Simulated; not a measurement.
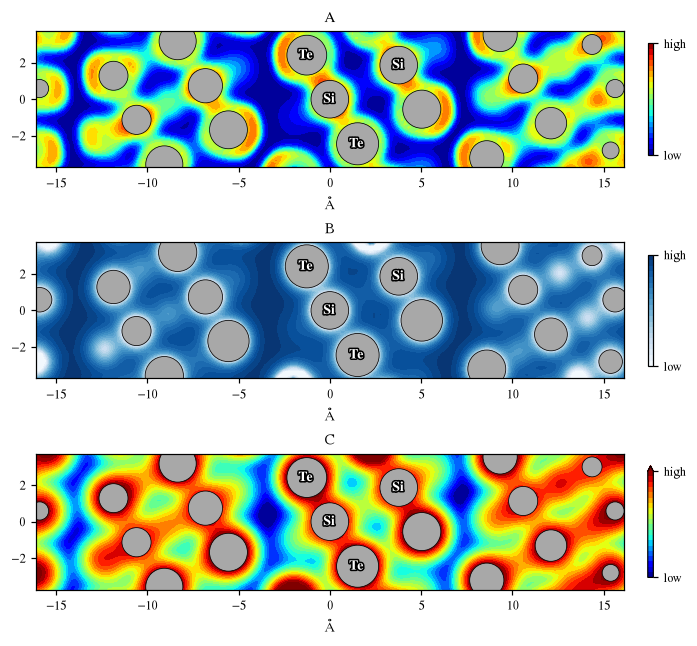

Si2Te3: 3 fields on the (111) plane of the conventional cell, with unlabelled colour scales. Grey discs cover the atomic cores.

Space group R-3m; started from the tetradymite_166 prototype, which need not be the ambient phase.

Method: DFT PBE, scalar-relativistic, plane waves, PAW.

Question: Which field does each panel show? The fields are: electron localisation function, electrostatic potential energy of an electron and valence pseudo-density.

Answer: Panel A: electron localisation function. Panel B: electrostatic potential energy of an electron (low next to the atoms, rising into the space between them). Panel C: valence pseudo-density. From the grid: Si–Te (2.72 Å): the density is about 0.42 e/Å³ at the midpoint; the ELF peaks at about 0.85 between the atoms. Si–Te (2.88 Å): ρ at the midpoint is about 0.32 e/Å³; the ELF peaks at about 0.80 between the atoms.

The PBE cell relaxation behind this (5 atoms in its input) took 6 min (wall time) on one thread of Arm Neoverse V2, with a peak memory of 0.86 GiB. The host was shared with other jobs. The program was a development build.
